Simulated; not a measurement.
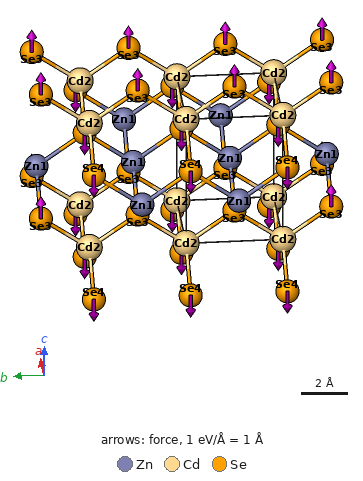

Starting geometry of crystalline ZnCdSe$_{2}$ (a generated structure, set up in P-4m2) (coarse preliminary run) with the computed forces as purple arrows. A ball-and-stick model of the cell of the calculation, repeated 1 × 2 × 1 with one cell outlined, seen from a free direction.

The calculation used DFT PBE, scalar-relativistic, plane waves, PAW. (plane-wave cutoff 420 eV; k-point mesh 4 × 4 × 4; occupations gaussian; smearing width 0.1 eV; no spin polarisation; cell and atoms relaxed; force threshold 0.04 eV/Å; at most 70 steps)

> Is this structure relaxed? If not, where do the atoms go?

It isn't relaxed: the largest force vector, on Se atoms, is 1.11 eV/Å. The atoms end up moving mostly along the starting forces (cosine between the two patterns 1.00). The energy falls by 53.0 meV per atom in 2 accepted moves (3 points after the start). The largest force component goes from 1.1 to 0.0065 eV/Å. Pressure: −1.70 GPa at the start and −0.23 GPa at the end. The SCF was repeated once at an unchanged geometry on a basis and grid sized afresh for the cell, which shifted the energy by 0.3 meV per atom at most. The largest moves relative to the cell, 0.15 Å, are those of Se3 and Se4. Se4 goes along −c. Zn and Cd stay in place. The volume changes by −4.9 %, with a = b 4.290 → 4.230 Å (−1.4 %), c 6.095 → 5.960 Å (−2.2 %). Among the contacts that change: Zn1–Se3 2.637 → 2.510 Å, Cd2–Se3 2.625 → 2.670 Å. Among the angles between lasting bonds that change: Zn1–Se3–Zn1 108.8° → 114.9°, Se3–Zn1–Se3 108.8° → 114.9°, Cd2–Se3–Cd2 109.6° → 104.8°. The space group stays P-4m2 (No. 115).

Run time: the PBE cell relaxation behind this (4 atoms in its input) took 28 s on one thread of Intel Xeon at 2.7 GHz, with a peak memory of 0.42 GiB. The command was `dft run input.yaml --threads 1 --pin off --max-ram 2560MiB --backend cpu --events-out ev --progress --plain --runs-dir out`. The host was shared, and the program was a development build.
